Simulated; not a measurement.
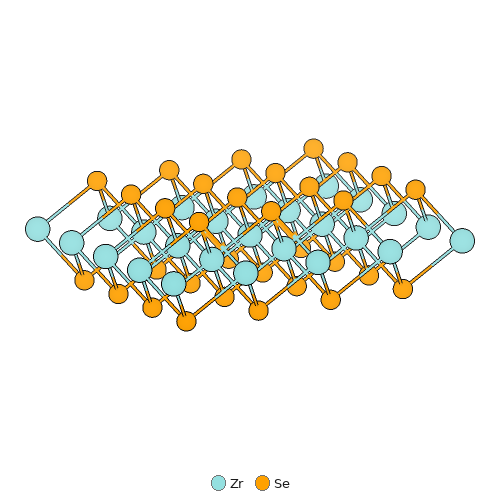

The system is Cl₂ on a two-dimensional sheet of ZrSe₂ of the 1T type (12 atoms of substrate and one adsorbate in a 2 × 2 cell); the picture shows it without the atoms that are moved over the map. Cl2 lies flat over one site of a rigid substrate while its bond length and height are varied; it sits over a bridge site, heights counted from the top plane, its axis along a direction equivalent to the long diagonal of the hexagonal surface cell. Coordinates scanned: (1) distance Cl13-Cl14; (2) height of the Cl2 axis above the plane of Se5. The grid has 8 × 8 points. At 12 points there is no value (left out: too close to the surface, or the stretched molecule far from it). Points are written as (first, second). Energies are in eV, from the lowest grid point. Theory: DFT PBE+D3(BJ), scalar-relativistic, plane waves, PAW. Settings: cutoff 420 eV, k-mesh 6×6×1, gaussian smearing 0.05 eV, no spin polarisation.

Range: distance Cl13-Cl14 from 1.900 to 3.900 Å; height of the Cl2 axis above the plane of Se5 from 0.80 to 3.60 Å.

Predict the map.

Answer. The lowest grid point is at (2.000 Å, 3.00 Å). The highest grid point, (3.485 Å, 0.80 Å), lies 13.6 eV above the lowest.

| second ↓, first → | 1.900 | 2.000 | 2.169 | 2.431 | 2.745 | 3.099 | 3.485 | 3.900 |
| --- | --- | --- | --- | --- | --- | --- | --- | --- |
| 3.60 | 0.2 | 0.0 | 0.2 | 0.8 | – | – | – | – |
| 3.00 | 0.1 | 0.0 | 0.2 | 0.7 | – | – | – | – |
| 2.60 | 0.2 | 0.1 | 0.2 | 0.7 | 1.2 | – | – | – |
| 2.08 | 1.0 | 0.8 | 0.8 | 1.0 | 1.3 | 1.4 | 1.4 | 1.3 |
| 1.76 | 2.1 | 1.8 | 1.7 | 1.7 | 1.8 | 1.8 | 1.8 | 1.9 |
| 1.44 | 4.0 | 3.6 | 3.3 | 3.1 | 3.0 | 3.1 | 3.4 | 4.3 |
| 1.12 | 6.8 | 6.3 | 5.7 | 5.3 | 5.2 | 5.7 | 7.1 | 11.0 |
| 0.80 | 10.3 | 9.7 | 8.9 | 8.4 | 8.5 | 9.6 | 13.6 | – |

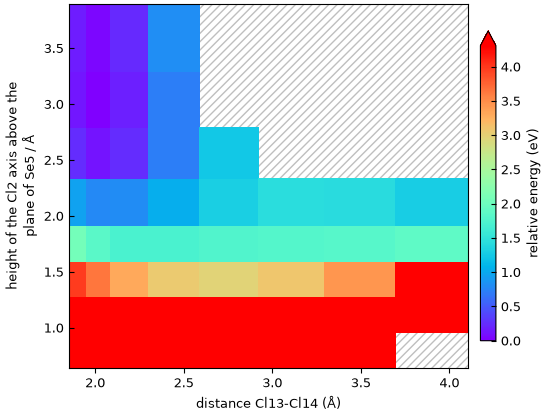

The picture shows one coloured cell a grid point, one colour for all values above the top of the scale, hatched blanks where no value was computed.

Each point was launched as `dft run input.yaml --threads 4 --pin off --max-ram 12288MiB --backend cpu --events-out ev --progress --plain --runs-dir out`. The whole map (52 points run) took 80 min on 4 threads of Arm Neoverse N1 (shared host).

PAW datasets: the set soft_1.
